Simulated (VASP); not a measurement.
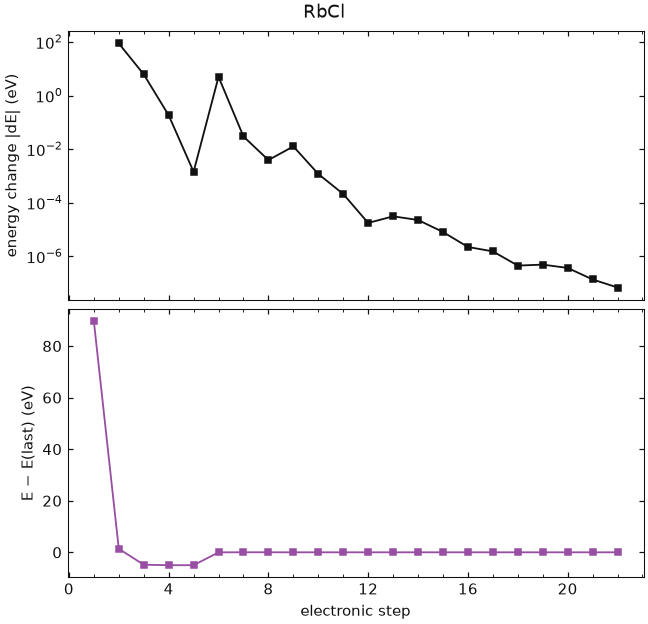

The plot shows the electronic steps of a calculation: energy change |dE|, free energy less its last value.

RbCl (2 atoms in the cell), run with VASP.

INCAR
```
ENCUT = 520.000000
SIGMA = 0.010000
EDIFF = 1.00e-07
METAGGA = R2SCAN
PREC = Accurate
IBRION = -1
ISIF = 2
ISMEAR = 0
NBANDS = 15
NSW = 0
LASPH = .TRUE.
LCHARG = .FALSE.
LWAVE = .FALSE.
LREAL = .FALSE.
ALGO = Fast
NELM = 74
```

KPOINTS
```
KPOINTS created by Atomic Simulation Environment
0
Gamma
9 9 9
0 0 0
```

POSCAR
```
Rb Cl
 1.0000000000000000
     0.0000000000000000    3.3719290749000002    3.3719290749000002
     3.3719290749000002    0.0000000000000000    3.3719290749000002
     3.3719290749000002    3.3719290749000002    0.0000000000000000
 Rb  Cl
   1   1
Cartesian
  0.0000000000000000  0.0000000000000000  0.0000000000000000
  3.3719290748999997  3.3719290748999997  3.3719290748999997
```

How did this run end?

Answer. Converged, in 22 steps. The energy change falls unevenly and jumps up by a factor of two or more twice on the way down, most sharply at step 6 (by about 4 orders of magnitude). The jump at step 6 comes where the charge density, held fixed for the first 5 steps, starts to be updated.

The VASP run behind this (2 atoms in its input) needed 3.8 min (wall time) on one MPI rank of Intel Xeon Platinum 8488C. The command was `mpirun -np 1 vasp_std`. The host was shared with other jobs.
